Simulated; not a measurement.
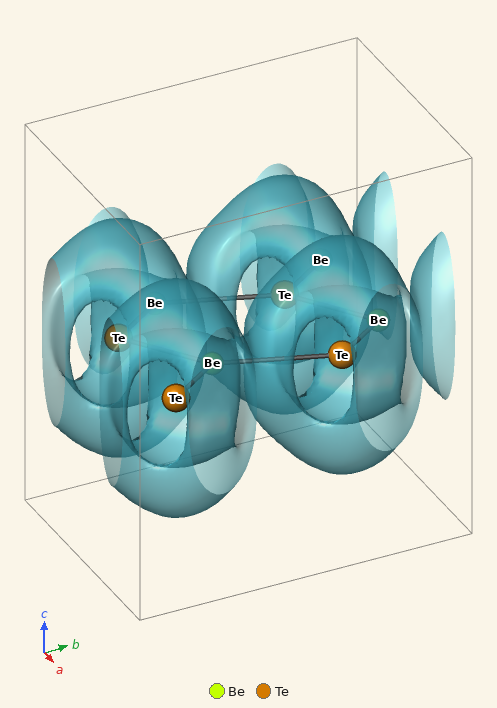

The picture shows: BeTe (slab). Isosurface of the electron localisation function at 0.65 (cyan), seen slightly off an axis. Only the valence region is drawn (cores and ρ < 0.01 e/Å³ removed). Sticks mark near contacts.

Level of theory: DFT PBE+D3(BJ), scalar-relativistic, plane waves, PAW.

In a PAW calculation such maps are meaningful between the atoms, not at the nuclei.

```
CELL_PARAMETERS angstrom
3.81400 0.00000 0.00000
-1.90700 3.30302 0.00000
0.00000 0.00000 28.00000
ATOMIC_POSITIONS crystal
Be 0.33333 0.66667 0.50000
Te 0.66667 0.33333 0.50000
```

What do the ELF domains correspond to?

Answer. The surface consists of one region wrapped around Te (its valence shell), counted in one cell of 2 atoms. Counts are for one cell; the picture repeats the cell along the surface. Along the contacts the grid gives the following. Be–Te (2.20 Å): the ELF peaks at about 0.90 in the valence shell of Te, 1.4 Å from its nucleus, and is about 0.75 at the midpoint.

Time and hardware: the PBE+D3(BJ) single point behind this (2 atoms in its input) took 10 s (wall time) on one thread of Arm Neoverse V1, with a peak memory of 0.44 GiB. The host was shared, and the program was a development build.
